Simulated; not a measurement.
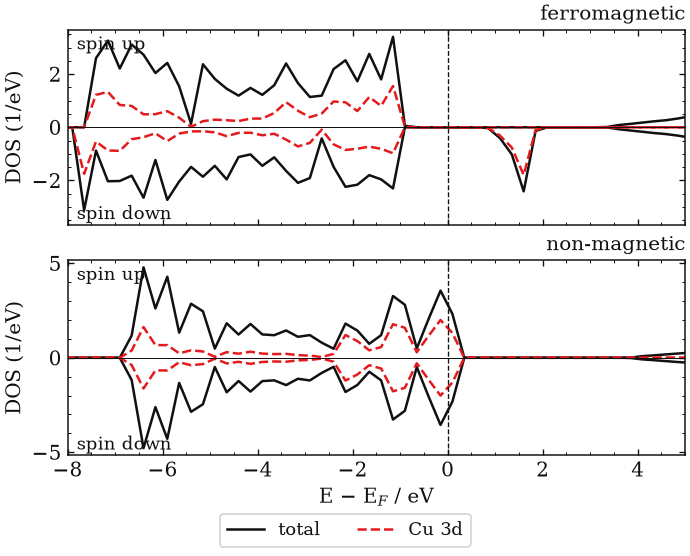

Spin-resolved densities of states of CuSO$_{4}$, space group F-43m, 6 atoms in the cell, a structure borrowed from another compound, in two magnetic states on the same cell (spin down negative; each from its own Fermi level; a run without spin polarisation is drawn as two equal halves). Computed with an electronic-structure code: DFT with PBE, PAW plane waves, Ueff = 6.23 eV on Cu d, spin-polarised, 6×6×6 k mesh, Fermi-Dirac smearing of 0.043 eV.

Question: How does the magnetic order change the electronic structure?

Answer: Ferromagnetic: net moment 1.0 μB, local moments 1.0 μB in all, gap 1.86 eV; non-magnetic: metal.

Question: Which of these states is lowest in energy?

Answer: The ferromagnetic one; the non-magnetic state lies 135 meV an atom higher. Other orders weren't compared here.

The structure was built from a prototype or by substitution, so it need not be a known phase. The atoms aren't at rest in this cell (largest force 9.8 eV/Å), so the relaxed material can differ.

Run times: of two timed runs behind this (inputs of 6 atoms), the shorter took 47 s of wall time and the longer 1.7 min, on one thread (processor not recorded). The program was a development build.
